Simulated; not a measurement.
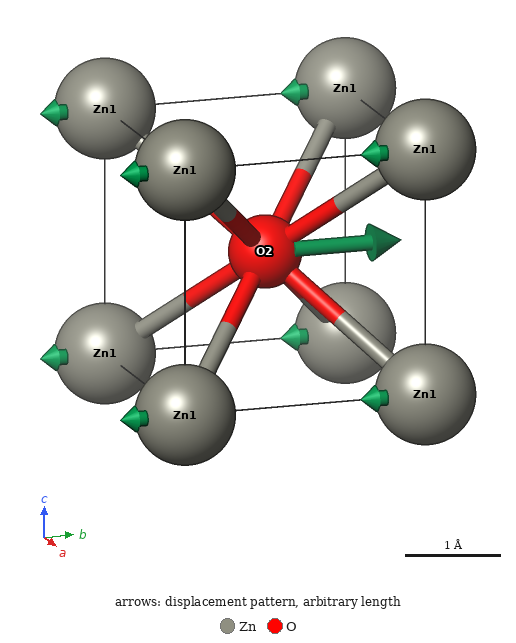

One vibrational mode of a crystal of ZnO (a generated structure) at a fixed volume at the zone centre. Displacements are drawn as green arrows; their common scale and sign are arbitrary. A ball-and-stick model of the cell of the calculation, seen from a free direction.

These are results of DFT PBEsol, scalar-relativistic, plane waves, PAW, not measurements. (plane-wave cutoff 420 eV; k-point mesh 16 × 16 × 16; occupations fermi dirac; smearing width 0.15 eV; no spin polarisation)

The frequencies depend somewhat on the k-mesh and the smearing.

Question: Describe the mode and give its frequency.

Answer: This is the T₁u mode (triply degenerate; one member of the set is drawn) at 134i cm⁻¹, the only optical level, infrared-active by symmetry. The O sublattice moves against the Zn sublattice, along b; the kinetic energy is shared as O 80 %, Zn 20 %. In this calculation the crystal has no gap, so free carriers would screen its infrared response. The frequency is imaginary, so the structure is unstable against this distortion. Freezing in the drawn pattern lowers the space group from Pm-3m to P4mm (No. 99).

Timing: the PBEsol phonon run behind this took 15 s of wall time on one thread of Intel Xeon 6975P-C (Granite Rapids). Launch command: `dft run input.yaml --threads 1 --pin off --max-ram 1228MiB --backend cpu --events-out ev --progress --plain --runs-dir out`. The host was shared, so the time is rough. The program was a development build.
